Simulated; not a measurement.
System: MoSe.

```cif
data_structure
_symmetry_space_group_name_H-M 'P 1'
_symmetry_Int_Tables_number 1
_cell_length_a 5.6018
_cell_length_b 5.6018
_cell_length_c 5.6018
_cell_angle_alpha 90.000
_cell_angle_beta 90.000
_cell_angle_gamma 90.000
_cell_volume 175.79
loop_
_atom_site_label
_atom_site_type_symbol
_atom_site_fract_x
_atom_site_fract_y
_atom_site_fract_z
_atom_site_occupancy
Mo1 Mo 0.50000 0.50000 0.00000 1
Mo2 Mo 0.00000 0.50000 0.50000 1
Mo3 Mo 0.00000 0.00000 0.00000 1
Mo4 Mo 0.50000 0.00000 0.50000 1
Se1 Se 0.25000 0.75000 0.25000 1
Se2 Se 0.75000 0.75000 0.75000 1
Se3 Se 0.75000 0.25000 0.25000 1
Se4 Se 0.25000 0.25000 0.75000 1
```

Space group F-43m; started from the zinc blende prototype, which need not be the ambient phase; computed pressure about 3 GPa in this cell; computed without spin polarisation.

Computed with DFT PBE, scalar-relativistic, plane waves, PAW.

### What can the converged valence pseudo-density and electron localisation function tell about the bonding?

Mo–Se (2.43 Å): ρ at the midpoint is about 0.62 e/Å³; the ELF is about 0.45 at the midpoint.

### Does the calculation make it a metal, or give it a gap?

It has no gap at the Fermi level in this calculation; for some compounds with open d or f shells that is a failure of the functional, or of the magnetic order tried, and not a property.

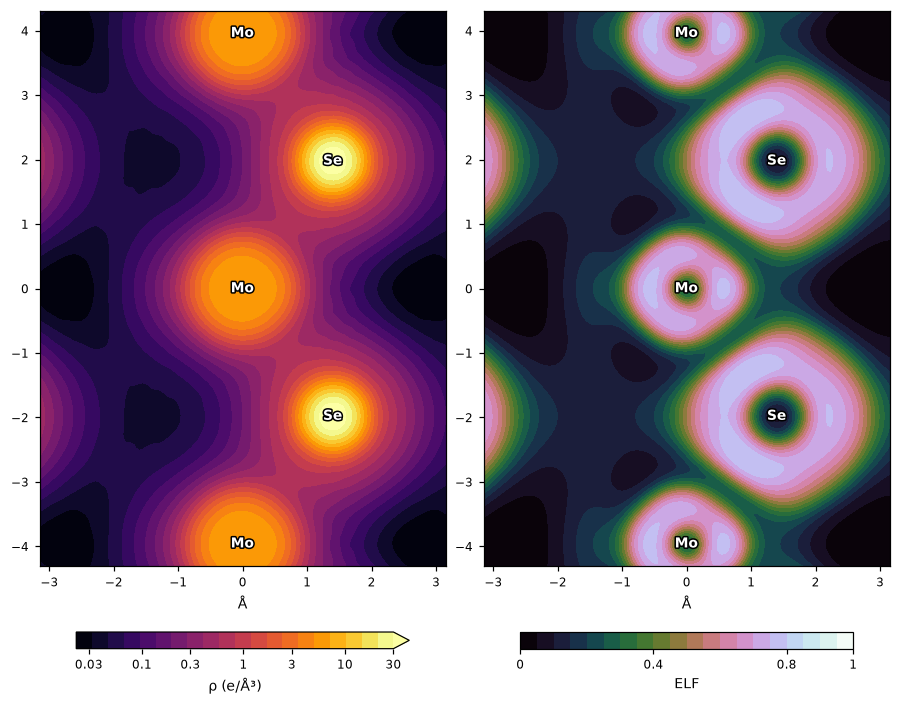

Computed valence pseudo-density and electron localisation function on the (110) plane of the conventional cell, in this order. 

Core electrons are frozen (PAW), and the valence fields are smoothed inside the atomic spheres.

The PBE single point behind this (2 atoms in its input) took 6.9 s on one thread of Intel Xeon at 2.7 GHz, with a peak memory of 0.4 GiB. The command was `dft run input.yaml --threads 1 --pin off --max-ram 2560MiB --backend cpu --events-out ev --progress --plain --runs-dir out`. The host was shared, and the program was a development build.
